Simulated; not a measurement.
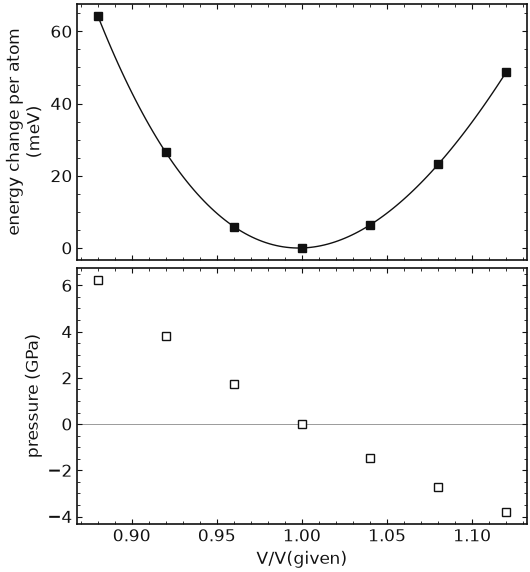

Method: plane-wave DFT, scalar-relativistic PAW made under PBE with cores redone for the functional, no dispersion; the given relaxed cell is scaled uniformly, energy at zero smearing counts from the unscaled cell, pressure at the given Fermi-Dirac smearing is positive in compression. Level: RPBE, no spin polarisation.

wave cutoff 420 eV; smearing width 0.1 eV; k mesh 13×13×13.

Cell as given: a = 3.433 Å, b = 3.433 Å, c = 3.433 Å, α = 109.47°, β = 109.47°, γ = 109.47°; 1 atom.

Figure. Energy change per atom and pressure against V/V(given) for Lu, space group Im-3m (No. 229).

V(given) is 31.14 Å³/atom.

A third-order Birch–Murnaghan fit gives V0 = 31.08 Å³/atom, B0 = 39.8 GPa and B′ = 3.2. The energy change per atom is 64.38 meV at V/V(given) 0.88 and 48.71 meV at 1.12; the lowest computed point is at V/V(given) 1.00 (0.00 meV), and no other minimum shows. The pressure falls from 6.25 GPa at V/V(given) 0.88 to −3.81 GPa at 1.12, and changes sign near 1.00.

Timing: 7 timed runs behind this (RPBE equation of state) took 1.3 to 2.1 s of wall time each (median 1.3 s), on 2 threads of Arm Neoverse V2. The hosts were shared, and the program was a development build.
